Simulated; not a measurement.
**B: density, localisation and related maps**

```xyz
4
Lattice="2.7965 0.0000 0.0000 0.0000 3.4146 0.0000 0.0000 0.0000 3.3153" Properties=species:S:1:pos:R:3 pbc="T T T"
B     0.0000    2.5510    0.2636
B     1.3982    0.0000    2.8081
B     0.0000    0.8636    0.2636
B     0.0000    0.0000    1.9113
```

Space group Pmm2; a structure generated by program, which may or may not match a known phase.

Level of theory: DFT PBE, scalar-relativistic, plane waves, PAW.

The density is the valence pseudo-density of a PAW calculation; it isn't the true density close to the nuclei.

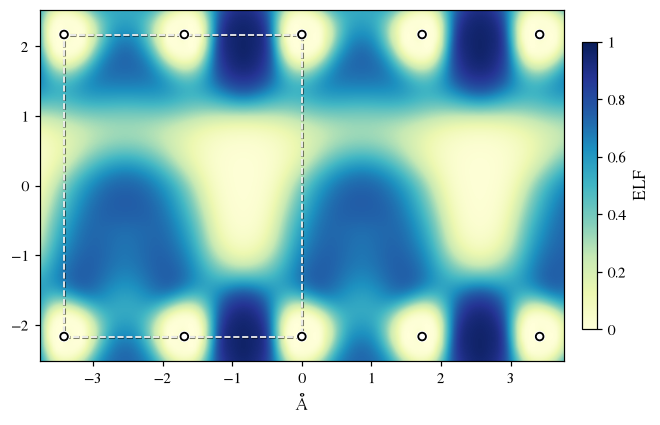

Figure 1. Electron localisation function on the (101) plane of the conventional cell. Circles mark the nuclei in the plane (B).

Question: Describe what can be read from this map.

Answer:
- The section cuts through B sites.
- Atoms just off the plane (B, 0.6 Å away) can leave unmarked features too.
- B–B (1.69 Å): the ELF peaks at about 0.95 between the atoms.
- B–B (1.73 Å): the ELF peaks at about 0.65 between the atoms.

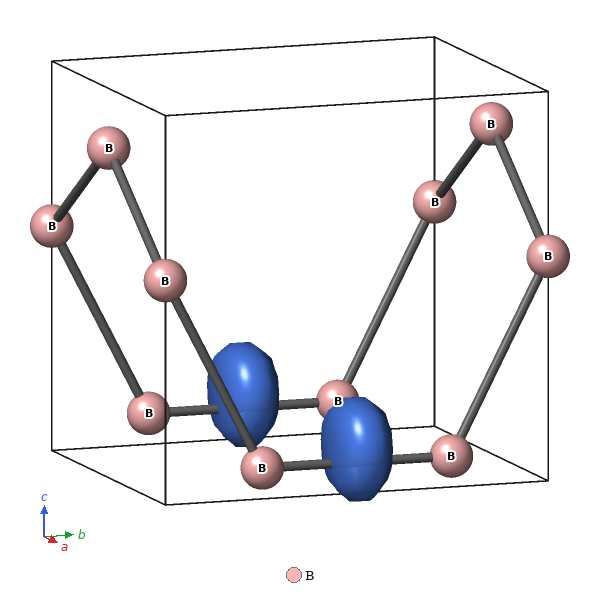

Figure 2. Isosurface of the electron localisation function at 0.9 (blue), seen slightly off an axis. Only the valence region is drawn (cores and ρ < 0.01 e/Å³ removed). Sticks mark near contacts.

Question: Identify the bonds, lone pairs and shells in this picture.

Answer: At this value the surface marks out one region between bonded B–B atoms, counted in one cell of 4 atoms. Any copies at cell faces, edges or corners count once.


B–B (1.66 Å): the ELF peaks at about 0.85 between the atoms.

Question: Does the calculation give a band gap?

Answer: It has no gap at the Fermi level in this calculation.

Run time: the PBE cell relaxation behind this (4 atoms in its input) needed 3.1 min of wall time on one thread of Arm Neoverse V1, with a peak memory of 0.55 GiB. Launch command: `dft run input.yaml --threads 1 --pin off --max-ram 2560MiB --backend cpu --events-out ev --progress --plain --runs-dir out`. The host was shared, and the program was a development build.
